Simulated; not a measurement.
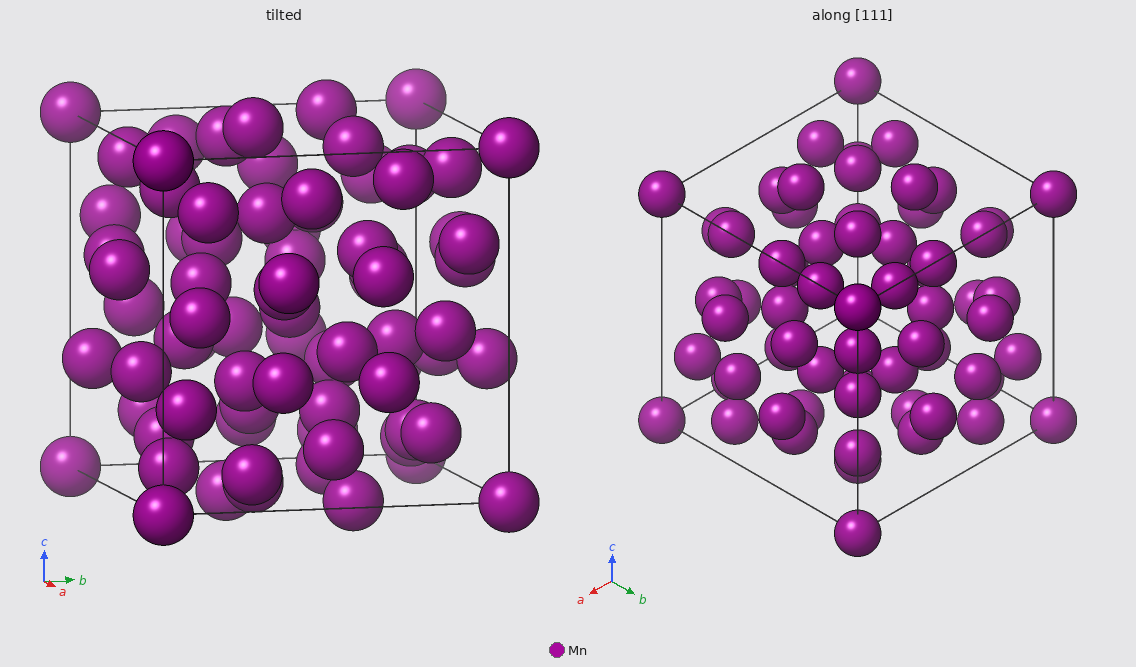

This spheres-only model is shown slightly off an axis and along [111]. The conventional unit cell is drawn as a box. Cell: a = 8.958 Å, b = 8.958 Å, c = 8.958 Å, α = 90.00°, β = 90.00°, γ = 90.00°.

Caption:

- The element is manganese.
- The structure has I-43m (No. 217) symmetry and a body-centred cubic lattice.
- The cell holds 58 atoms.

Origin of the cell: a structure type known for this element. The cell was then set to another volume. It was set up as input for a calculation with the program.
